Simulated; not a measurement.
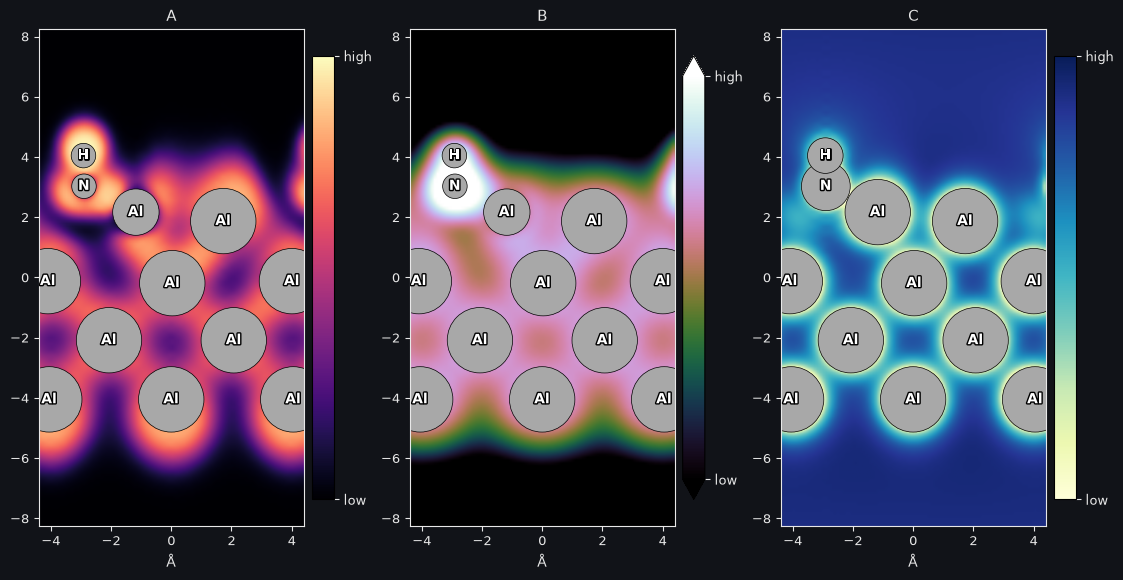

Al$_{16}$HN (slab): 3 fields on the (11̄0) plane of the calculation cell, a cut from vacuum to vacuum, with unlabelled colour scales. Grey discs cover the atomic cores.

Method: DFT r2SCAN, scalar-relativistic, plane waves, PAW.

```xyz
18
Lattice="5.7276 0.0000 0.0000 0.0000 5.7276 0.0000 0.0000 0.0000 17.0750" Properties=species:S:1:pos:R:3 pbc="T T T"
Al    1.4319    1.4319    1.0001
Al    4.2957    1.4319    1.0001
Al    1.4319    4.2957    1.0001
Al    4.2957    4.2957    1.0001
Al    5.7238    0.0093    2.9683
Al    2.8356    5.6973    2.9642
Al    0.0367    2.8984    2.9618
Al    2.8752    2.8576    2.9688
Al    1.5057    1.3571    5.1129
Al    4.3220    1.4543    4.8583
Al    1.4032    4.2622    4.9253
Al    4.2240    4.3656    5.1135
Al    0.5490    5.5116    7.1507
Al    3.4691    0.5977    7.2171
Al    5.5193    2.6509    6.9198
Al    2.6536    3.4060    7.1515
N     2.2498    5.1078    8.0756
H     2.2374    5.0960    9.0935
```

Match the panels to the quantities (electron localisation function, electrostatic potential energy of an electron and valence pseudo-density).

Answer. Panel A: electron localisation function. Panel B: valence pseudo-density. Panel C: electrostatic potential energy of an electron (low next to the atoms, rising into the space between them).

Cost: the r2SCAN relaxation behind this (18 atoms in its input) took 3.1 min of wall time on 2 threads of AMD EPYC 7R43 (Zen 3), with a peak memory of 1.3 GiB. The command was `dft run input.yaml --threads 2 --pin off --max-ram 5120MiB --backend cpu --events-out ev --progress --plain --runs-dir out`. The host was shared with other jobs. The program was a development build.
